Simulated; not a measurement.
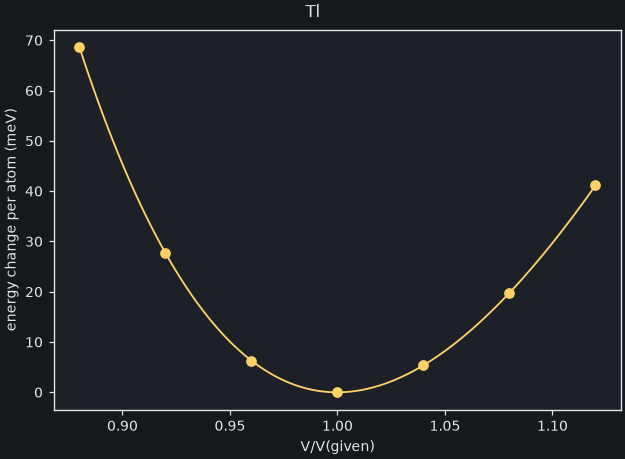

Plotted: energy change per atom against V/V(given) for Tl, space group Im-3m (No. 229).

Structure:
```xyz
1
Lattice="-1.8962 1.8962 1.8962 1.8962 -1.8962 1.8962 1.8962 1.8962 -1.8962" Properties=species:S:1:pos:R:3 pbc="T T T"
Tl    0.0000    0.0000    0.0000
```

How it was computed, with an electronic-structure code: plane-wave DFT, scalar-relativistic PAW made under PBE with cores redone for the functional, no dispersion; the given relaxed cell is scaled uniformly, energy at zero smearing counts from the unscaled cell, pressure at the given Fermi-Dirac smearing is positive in compression. Level: LDA, no spin polarisation.

- wave cutoff: 420 eV
- smearing width: 0.1 eV
- k mesh: 13×13×13

V(given) is 27.27 Å³/atom.

From this curve and the settings, what does the calculation give for the pressure at the same points?

The pressure falls from 7.75 GPa at V/V(given) 0.88 to −3.54 GPa at 1.12, and changes sign near 1.00.

```json
{"V/V(given)": "0.88", "pressure (GPa)": "7.75"}
{"V/V(given)": "0.92", "pressure (GPa)": "4.49"}
{"V/V(given)": "0.96", "pressure (GPa)": "1.97"}
{"V/V(given)": "1.00", "pressure (GPa)": "0.03"}
{"V/V(given)": "1.04", "pressure (GPa)": "-1.48"}
{"V/V(given)": "1.08", "pressure (GPa)": "-2.64"}
{"V/V(given)": "1.12", "pressure (GPa)": "-3.54"}
```

Timing: 7 timed runs behind this took 0.46 to 0.68 s of wall time each (median 0.5 s), on 2 threads of Intel Xeon 6975P-C (Granite Rapids). The hosts were shared, so the times are rough. The program was a development build.
